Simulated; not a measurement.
# TaN: geometry relaxation (part 1 of 2)

- system: TaN (Fm-3m, 2 atoms in the cell)
- method: DFT, PBE, PAW with the program's default frozen-core files, scalar-relativistic, no spin polarisation

The structure was built on a prototype by a generator; it need not be a known phase. It belongs to a series of runs on one base structure; here: cell relaxed at zero pressure. Figures and captions count atoms from 1; the log counts them from 0 in places.

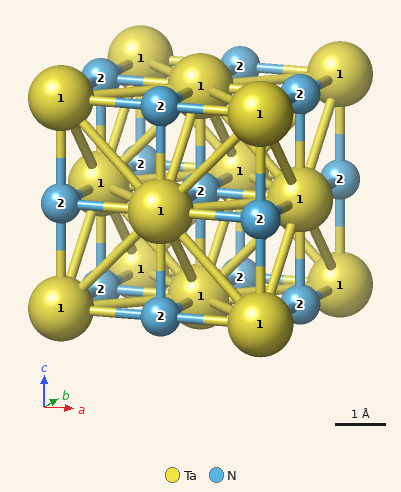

The starting structure (ball-and-stick view of the cell 4 times as large as that of the calculation, set on its symmetry axes, seen slightly off an axis; atoms are numbered from 1 in the order of the input). Near neighbours in the crystal (not all of them lie inside the picture): Ta has 6 N at 2.15 Å and 12 Ta at 3.05 Å; N has 6 Ta at 2.15 Å.

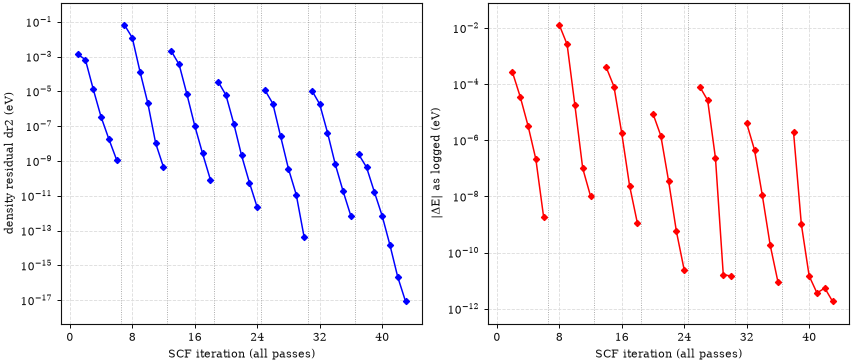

Convergence of the self-consistent field: density residual dr2 and size of the energy change against the SCF iteration. The dotted lines part the SCF passes of the relaxation: geometry steps, rejected trials and re-solves on a re-selected basis. The 7 passes take 6 to 7 iterations each, 43 in all.

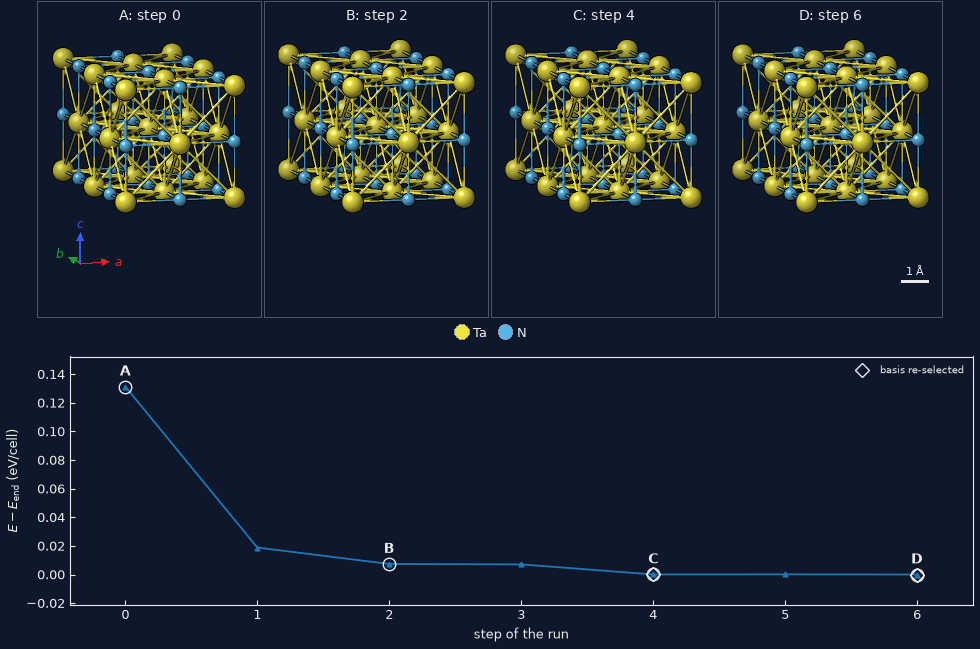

Frames of the relaxation (ball-and-stick view of the cell 4 times as large as that of the calculation, set on its symmetry axes, repeated 1 × 2 × 1, seen slightly off an axis) above the curves, on which the letters mark them (the first geometry is step 0 here and step 1 in the log).

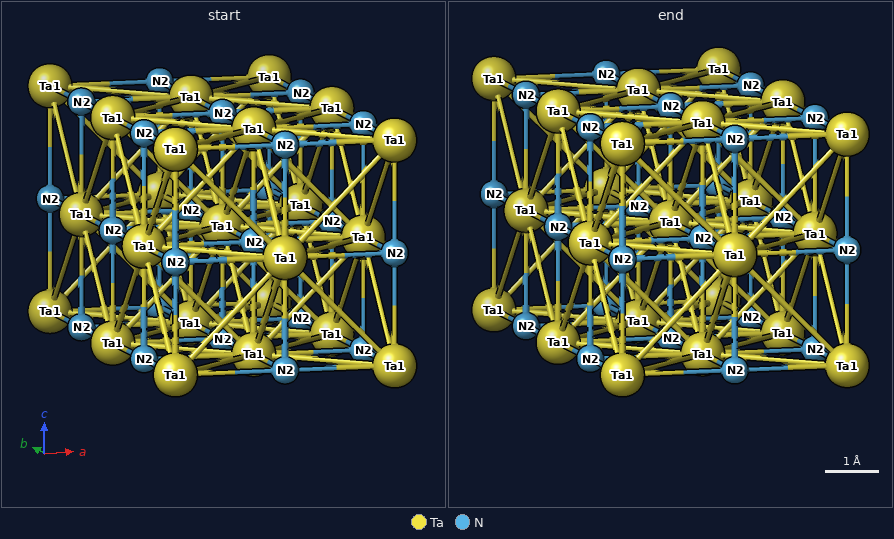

Before (left) and after (right) the relaxation, at one scale (ball-and-stick view of the cell 4 times as large as that of the calculation, set on its symmetry axes, repeated 1 × 2 × 1, seen slightly off an axis). The energy falls by 0.131 eV per cell of the calculation in 4 geometry steps. All forces vanish by symmetry, so only the cell relaxes. The pressure goes from 29.02 to 0.01 GPa. The atoms keep their places relative to the cell (all moves are under 0.005 Å). The volume changes by +7.8 %, with a = b = c 4.309 → 4.417 Å (+2.5 %). Among the contacts that change: Ta1–Ta1 3.047 → 3.124 Å, Ta1–N2 2.154 → 2.209 Å. The space group stays Fm-3m (No. 225). The energy change given includes the shifts at the re-selections in mid-walk, which come without any move. A last SCF at the same geometry on a re-selected plane-wave basis shifts the energy by −0.1 meV per cell of the calculation. (Atoms are counted from 1 in the order of the input.)

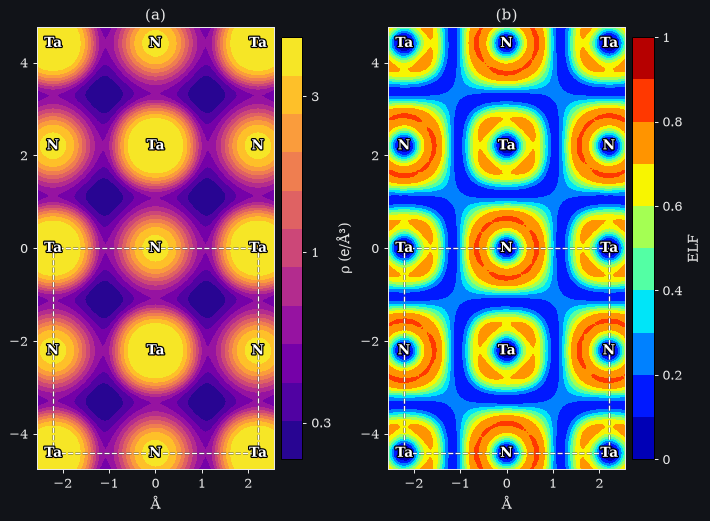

(a) valence pseudo-density; (b) electron localisation function on the (010) plane of the conventional cell. Atoms in the plane: Ta and N. Ta–N (2.21 Å): ρ at the midpoint is about 0.53 e/Å³; the ELF is about 0.15 at the midpoint (no shared pair; the contact is polar). Ta–Ta (3.12 Å): ρ at the midpoint is about 0.23 e/Å³; the ELF is about 0.20 at the midpoint; no localised pair between them. Away from the nuclei the density in this plane falls to 0.23 e/Å³ at its lowest. The strong features right at Ta lie inside the PAW spheres (semicore, d or f shells) and say nothing about bonding. The fields are those of the smooth PAW valence density.

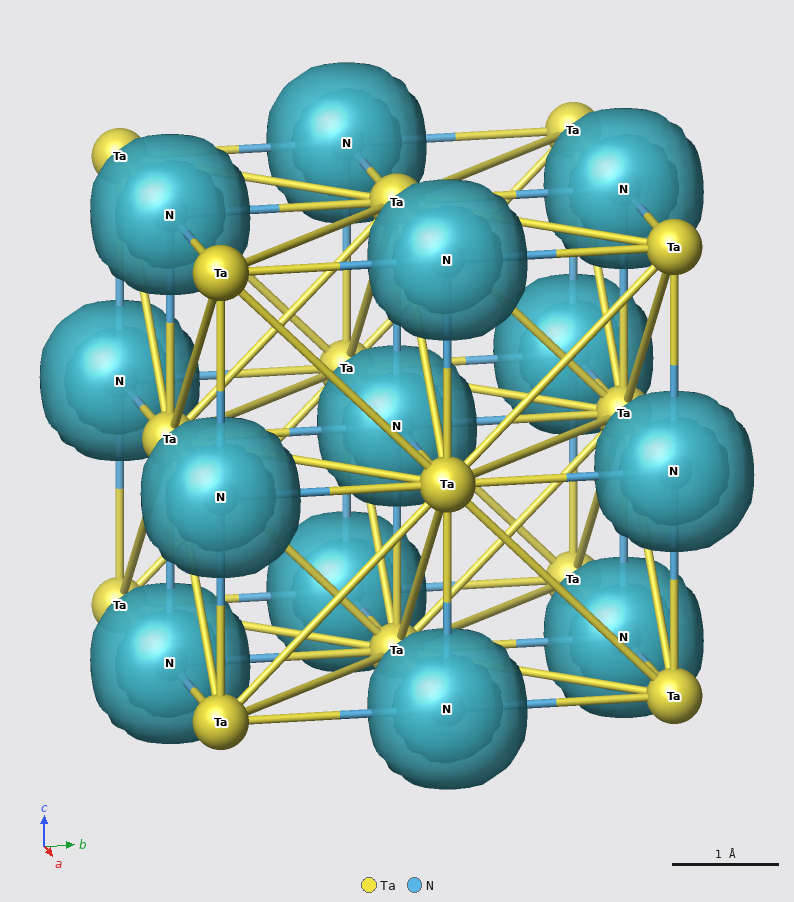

Isosurface of the electron localisation function at 0.75 (cyan), seen slightly off an axis. Only the valence region is drawn (cores and ρ < 0.01 e/Å³ removed). Sticks mark near contacts. The outline is the cell set on symmetry axes. Along the contacts the grid gives the following. Ta–N (2.21 Å): the ELF is about 0.15 at the midpoint; no shared pair; the contact is polar. Ta–Ta (3.12 Å): the ELF is about 0.20 at the midpoint; no localised pair between them.

These pictures come from the run below.

Input:
```yaml
crystal:
  lattice:
    - [0.0, 2.15443469, 2.15443469]
    - [2.15443469, 0.0, 2.15443469]
    - [2.15443469, 2.15443469, 0.0]
  atoms:
    - { symbol: Ta, position: [0.0, 0.0, 0.0] }
    - { symbol: "N", position: [0.5, 0.5, 0.5] }
kpoints:
  mp_grid: { grid: [16, 16, 16] }
scf:
  occupations: { method: fermi_dirac, width: 0.08 }
hamiltonian:
  xc: pbe
  pseudopotentials: { kind: paw }
output:
  forces: true
  stress: true
  write_density: true
  write_potential: true
  elf: true
  volumetric_format: npy
relax:
  f_tol: 0.005
  max_steps: 40
  cell: {}
```

Launch command:
```bash
dft run input.yaml --threads 1 --pin off --max-ram 3584MiB --backend cpu --events-out ev --progress --plain --runs-dir out
```

Log:
```
Engine: dft, x86_64-unknown-linux-gnu
Pseudopotentials: kind: paw
Pseudopotential: Ta, paw, valence charge 13, recommended cutoff 420 eV (normal), Ta.paw
Pseudopotential: N, paw, valence charge 5, recommended cutoff 420 eV (normal), N.paw
Functional definition: PBE
  parameter kappa = 0.804
  parameter beta = 0.06672455060314922
  exchange = pbe_x(kappa = kappa, mu = beta*pi^2/3)
  correlation = pbe_c(beta = beta)
Crystal: 2 atoms, lattice volume = 20.000 Å³
Basis set: ecut = 420 eV, 387 PW (Γ), exchange–correlation on 48×48×48 points (8 copies of the dense FFT grid, shifted against one another)
Bands: 13, of which v1, the nominal top of the filled ones, is band 9 counted from 1 (8 counted from 0)
Symmetry: 48 space group operations
Space group: Fm-3m (ITA 225), of the structure as read, at distance tolerance 2.7e-5 Å
k-points: 145 of 4096
Non-local potential: Ta, projectors of the file, l = 0: 3, l = 1: 2, l = 2: 2, l = 3: 1
Non-local potential: N, projectors of the file, l = 0: 2, l = 1: 2, l = 2: 1
PAW form: soft (Blöchl's): semilocal exchange-correlation on the pseudo side does not see the compensation charge
PAW one-centre angular grid: Ta, 590 points (default); XC on 64 Gauss nodes
PAW one-centre angular grid: N, 110 points (default); XC on 64 Gauss nodes
Initial density: superposition of atomic densities (neutral atoms: chi_scale 0, normalization atom), corrected by the library's trained network
Initial wavefunctions: pseudopotential atomic-orbital guess
Functional: x = pbe(κ = 0.804, μ = 0.2195149727645171), c = pbe(β = 0.06672455060314922)
SCF iter   1: F=—  HF=-10317.794106 eV  |F-HF|=—  |Δ(HF+E_count)|=         —  Δρ=2.67e-3  dr2=1.37e-3  ethr=1.77e-3  ⟨swp⟩=5.9  Hψ=22380  notcnv=0  defer=88
automatic band count: the SCF goes on with 17 bands, as 13 were too few: the levels above may hold too much charge
preconditioner: auto → none  [metal: Δε(μ)=0.009 eV  Ē_g=16.334 eV  σ=0.080 eV  W_gap=0.03  n_scr=8 (ndim 8)  ℏωp=26.3 eV  f_vac=0.000  D(μ)=0.90/eV (n_scr^D=8)  sad-step TF]
SCF iter   2: F=—  HF=-10317.793840 eV  |F-HF|=—  |Δ(HF+E_count)|=   2.66e-4  Δρ=1.75e-3  dr2=6.55e-4  ethr=7.59e-6  ⟨swp⟩=1.3  Hψ=3782  notcnv=0  defer=87
SCF iter   3: F=—  HF=-10317.793805 eV  |F-HF|=—  |Δ(HF+E_count)|=   3.52e-5  Δρ=3.35e-4  dr2=1.34e-5  ethr=3.64e-6  ⟨swp⟩=2.2  Hψ=2917  notcnv=0  defer=87
SCF iter   4: F=—  HF=-10317.793802 eV  |F-HF|=—  |Δ(HF+E_count)|=   3.27e-6  Δρ=5.35e-5  dr2=3.44e-7  ethr=7.46e-8  ⟨swp⟩=2.2  Hψ=3380  notcnv=0  defer=87
iter 5 did not close the SCF: its close was put off for the readings that it lacked (scf_convergence_deferred on its scf_iter line)
SCF iter   5: F=-10317.793802 eV  HF=-10317.793802 eV  |F-HF|=9.51e-9  |Δ(HF+E_count)|=   2.10e-7  Δρ=1.16e-5  dr2=1.83e-8  ethr=1.91e-9  ⟨swp⟩=2.4  Hψ=3336  notcnv=0  defer=87
SCF iter   6: F=-10317.793802 eV  HF=-10317.793802 eV  |F-HF|=6.02e-10  |Δ(HF+E_count)|=   1.79e-9  Δρ=3.31e-6  dr2=1.14e-9  ethr=1.02e-10  ⟨swp⟩=5.6  Hψ=10704  notcnv=0
SCF 1 converged in 6 iterations: F = -10317.793802 eV  dr2 = 1.14e-9
  greatest PAW one-centre occupation: 0.999 electrons in one spin orbital (limit 2), on the Ta atom at site 0 (counted from 0), in its partial waves of l = 0
relax step   1: F+E_penalty+E_count = -10317.79380181 eV  Δ(F+E_penalty+E_count) = +0.000e0 eV  max|allowed force component| = 7.560e-30 eV/Å  Δτ_max = 0.0000 Å  P = +29.022 GPa  Ω = 20.000 Å³  (6 SCF iters, dr2 threshold 1.00e-7 eV, accepted)
Crystal: 2 atoms, lattice volume = 21.989 Å³
Basis set: ecut = 420 eV, 411 PW (Γ), exchange–correlation on 48×48×48 points (8 copies of the dense FFT grid, shifted against one another)
Bands: 17, of which v1, the nominal top of the filled ones, is band 9 counted from 1 (8 counted from 0)
Initial density: handed on by an earlier stage of this run
Initial wavefunctions: those handed on with the density
iter 1 solved again at ethr=3.59e-4 eV; its pass at ethr=3.10e-3 eV (dr2=6.47e-2 eV) is discarded
SCF iter   1: F=—  HF=-10317.921733 eV  |F-HF|=—  |Δ(HF+E_count)|=         —  Δρ=1.70e-2  dr2=6.49e-2  ethr=3.59e-4  ⟨swp⟩=1.5  Hψ=15354  notcnv=0
preconditioner: auto → none  [metal: Δε(μ)=0.005 eV  Ē_g=15.076 eV  σ=0.080 eV  W_gap=0.01  n_scr=8 (ndim 8)  ℏωp=25.0 eV  f_vac=0.000  D(μ)=0.99/eV (n_scr^D=14)]
SCF iter   2: F=—  HF=-10317.908905 eV  |F-HF|=—  |Δ(HF+E_count)|=   1.28e-2  Δρ=6.83e-3  dr2=1.21e-2  ethr=3.59e-4  ⟨swp⟩=2.0  Hψ=2995  notcnv=0
SCF iter   3: F=—  HF=-10317.906307 eV  |F-HF|=—  |Δ(HF+E_count)|=   2.60e-3  Δρ=7.96e-4  dr2=1.30e-4  ethr=6.73e-5  ⟨swp⟩=1.2  Hψ=2556  notcnv=0
SCF iter   4: F=—  HF=-10317.906290 eV  |F-HF|=—  |Δ(HF+E_count)|=   1.75e-5  Δρ=1.08e-4  dr2=2.01e-6  ethr=7.22e-7  ⟨swp⟩=1.7  Hψ=2889  notcnv=0
iter 5 did not close the SCF: its close was put off for the readings that it lacked (scf_convergence_deferred on its scf_iter line)
SCF iter   5: F=-10317.906290 eV  HF=-10317.906290 eV  |F-HF|=1.02e-8  |Δ(HF+E_count)|=   1.00e-7  Δρ=1.02e-5  dr2=1.03e-8  ethr=1.11e-8  ⟨swp⟩=2.4  Hψ=3197  notcnv=0
SCF iter   6: F=-10317.906290 eV  HF=-10317.906290 eV  |F-HF|=3.60e-10  |Δ(HF+E_count)|=   1.03e-8  Δρ=1.46e-6  dr2=4.40e-10  ethr=5.74e-11  ⟨swp⟩=5.0  Hψ=10958  notcnv=0
SCF 2 converged in 6 iterations: F = -10317.906290 eV  dr2 = 4.40e-10
relax step   2: F+E_penalty+E_count = -10317.90628995 eV  Δ(F+E_penalty+E_count) = -1.125e-1 eV  max|allowed force component| = 2.288e-29 eV/Å  Δτ_max = 0.0000 Å  P = -6.961 GPa  Ω = 21.989 Å³  energy of the carried Pulay correction = -6.294e-3 eV  (6 SCF iters, dr2 threshold 2.00e-7 eV, accepted)
Crystal: 2 atoms, lattice volume = 21.574 Å³
iter 1 solved again at ethr=1.18e-5 eV; its pass at ethr=3.10e-3 eV (dr2=2.12e-3 eV) is discarded
SCF iter   1: F=—  HF=-10317.918270 eV  |F-HF|=—  |Δ(HF+E_count)|=         —  Δρ=3.08e-3  dr2=2.04e-3  ethr=1.18e-5  ⟨swp⟩=2.4  Hψ=14281  notcnv=0
preconditioner: auto → none  [metal: Δε(μ)=0.003 eV  Ē_g=15.387 eV  σ=0.080 eV  W_gap=0.01  n_scr=8 (ndim 8)  ℏωp=25.3 eV  f_vac=0.000  D(μ)=0.97/eV (n_scr^D=14)]
SCF iter   2: F=—  HF=-10317.917867 eV  |F-HF|=—  |Δ(HF+E_count)|=   4.03e-4  Δρ=1.17e-3  dr2=3.48e-4  ethr=1.13e-5  ⟨swp⟩=1.0  Hψ=2465  notcnv=0
SCF iter   3: F=—  HF=-10317.917785 eV  |F-HF|=—  |Δ(HF+E_count)|=   8.21e-5  Δρ=1.71e-4  dr2=6.78e-6  ethr=1.93e-6  ⟨swp⟩=1.0  Hψ=2490  notcnv=0
SCF iter   4: F=—  HF=-10317.917783 eV  |F-HF|=—  |Δ(HF+E_count)|=   1.77e-6  Δρ=2.44e-5  dr2=1.06e-7  ethr=3.77e-8  ⟨swp⟩=1.4  Hψ=2643  notcnv=0
iter 5 did not close the SCF: its close was put off for the readings that it lacked (scf_convergence_deferred on its scf_iter line)
SCF iter   5: F=-10317.917783 eV  HF=-10317.917783 eV  |F-HF|=1.29e-10  |Δ(HF+E_count)|=   2.41e-8  Δρ=4.75e-6  dr2=2.71e-9  ethr=5.91e-10  ⟨swp⟩=2.2  Hψ=3634  notcnv=0
SCF iter   6: F=-10317.917783 eV  HF=-10317.917783 eV  |F-HF|=5.64e-11  |Δ(HF+E_count)|=   1.12e-9  Δρ=7.93e-7  dr2=8.53e-11  ethr=1.50e-11  ⟨swp⟩=4.6  Hψ=10427  notcnv=0
SCF 3 converged in 6 iterations: F = -10317.917783 eV  dr2 = 8.53e-11
relax step   3: F+E_penalty+E_count = -10317.91778296 eV  Δ(F+E_penalty+E_count) = -1.149e-2 eV  max|allowed force component| = 3.681e-30 eV/Å  Δτ_max = 0.0000 Å  P = -0.833 GPa  Ω = 21.574 Å³  energy of the carried Pulay correction = -5.030e-3 eV  (6 SCF iters, dr2 threshold 2.00e-7 eV, accepted)
Crystal: 2 atoms, lattice volume = 21.521 Å³
iter 1 solved again at ethr=2.09e-7 eV; its pass at ethr=3.10e-3 eV (dr2=3.76e-5 eV) is discarded
```

Time and hardware: the run behind this (2 atoms in its input) took 7.4 s on one thread of AMD EPYC 9R45 (Zen 5), with a peak memory of 0.45 GiB. The host was shared with other jobs. The program was a development build.
